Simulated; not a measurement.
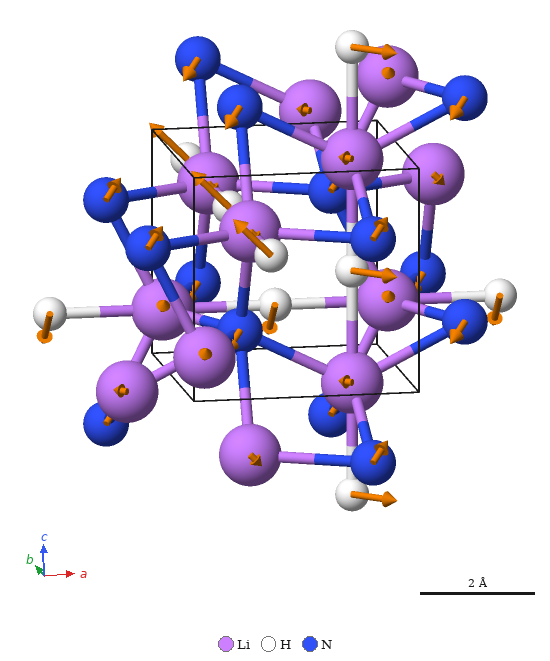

This is a relaxation of a crystal of Li$_{3}$H$_{3}$N$_{2}$ (built on the V3Cr3Si2-155 type type). The starting structure is drawn; orange arrows show the displacements (the part carried along by the change of the cell is left out), at their true length.

A ball-and-stick model of the cell of the calculation, seen slightly off an axis.

Theory: DFT, PBEsol, plane waves, PAW. Settings: plane-wave cutoff 420 eV; k-point mesh 6 × 6 × 6; occupations fermi dirac; smearing width 0.03 eV; no spin polarisation; cell and atoms relaxed; force threshold 0.01 eV/Å; at most 120 steps.

What did the optimiser do to the structure, and how much energy did it gain?

Answer. Over 16 accepted moves (19 points after the start) the energy falls by 972 meV per atom. Largest force component: 0.53 eV/Å at the start, 0.00028 eV/Å at the end. Pressure: −17.21 GPa at the start and 0.01 GPa at the end. At 3 points the geometry stayed and the basis and grid were re-selected for the new cell (energy shift of 11.8 meV per atom at most each time). The largest moves relative to the cell, 0.97 Å, are those of H atoms. Largest moves by element: H 0.97 Å, N 0.56 Å, Li 0.30 Å. The drawn cell changes as follows: a = b = c 4.048 → 3.977 Å (−1.8 %), α 90.0° → 70.7°, β 90.0° → 70.7°, γ 90.0° → 70.7°; the volume changes by −18.2 %. Near-neighbour distances that change, for instance: H–N 2.265 → 1.353 Å, H–Li 2.480 → 1.735 Å, Li–Li 2.479 → 2.962 Å, H–Li 2.024 → 2.362 Å. New near contacts form, among them: H–Li (2.48 → 1.73 Å). Among the angles between lasting bonds that change: Li–N–Li 113.7° → 84.1°, N–Li–N 101.5° → 130.8°, N–Li–N 101.6° → 78.2°. The space group stays R32 (No. 155).

Time and hardware: the PBEsol relaxation behind this (8 atoms in its input) took 22 s on 4 threads of Arm Neoverse V1, with a peak memory of 0.39 GiB. Command: `dft run input.yaml --threads 4 --pin off --max-ram 4608MiB --backend cpu --events-out ev --progress --plain --runs-dir out`. The host was shared with other jobs. The program was a development build.
